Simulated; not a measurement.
System: Mo, space group Fd-3m (No. 227).

The given structure:
```yaml
crystal:
  lattice:
    - [0.00000, 2.78487, 2.78487]
    - [2.78487, 0.00000, 2.78487]
    - [2.78487, 2.78487, 0.00000]
  atoms:
    - { symbol: Mo, position: [0.12500, 0.12500, 0.12500] }
    - { symbol: Mo, position: [0.87500, 0.87500, 0.87500] }
```

Computed with an electronic-structure code: plane-wave DFT, scalar-relativistic PAW made under PBE with cores redone for the functional, no dispersion; the given relaxed cell is scaled uniformly, energy at zero smearing counts from the unscaled cell, pressure at the given Fermi-Dirac smearing is positive in compression. Level: LDA, no spin polarisation.

```tsv
setting	value
wave cutoff	420 eV
smearing width	0.1 eV
k mesh	11×11×11
```

V(given) is 21.60 Å³/atom.

Predict the energy change per atom and pressure against V/V(given). The V/V(given) takes the values 0.88, 0.92, 0.96, 1.00, 1.04, 1.08, 1.12.

A third-order Birch–Murnaghan fit gives V0 = 21.56 Å³/atom, B0 = 125 GPa and B′ = 4.2. The energy change per atom is 147 meV at V/V(given) 0.88 and 103 meV at 1.12; the lowest computed point is at V/V(given) 1.00 (0 meV). The pressure falls from 20.66 GPa at V/V(given) 0.88 to −11.15 GPa at 1.12, and changes sign near 1.00.

| V/V(given) | energy change per atom (meV) | pressure (GPa) |
| --- | --- | --- |
| 0.88 | 147 | 20.66 |
| 0.92 | 60 | 12.31 |
| 0.96 | 13 | 5.53 |
| 1.00 | 0 | 0.02 |
| 1.04 | 14 | −4.47 |
| 1.08 | 49 | −8.14 |
| 1.12 | 103 | −11.15 |

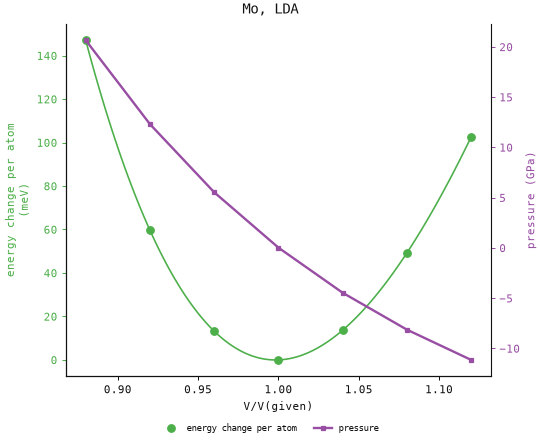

Run times: 7 timed runs behind this (inputs of 2 atoms) took 1.1 to 2 s of wall time each (median 1.3 s), on 2 threads of Intel Xeon Platinum 8488C (Sapphire Rapids). Launch command: `dft run input.yaml --threads 2 --pin off --max-ram 5120MiB --backend cpu --events-out ev --progress --plain --runs-dir out`. The hosts were shared with other jobs. The program was a development build.
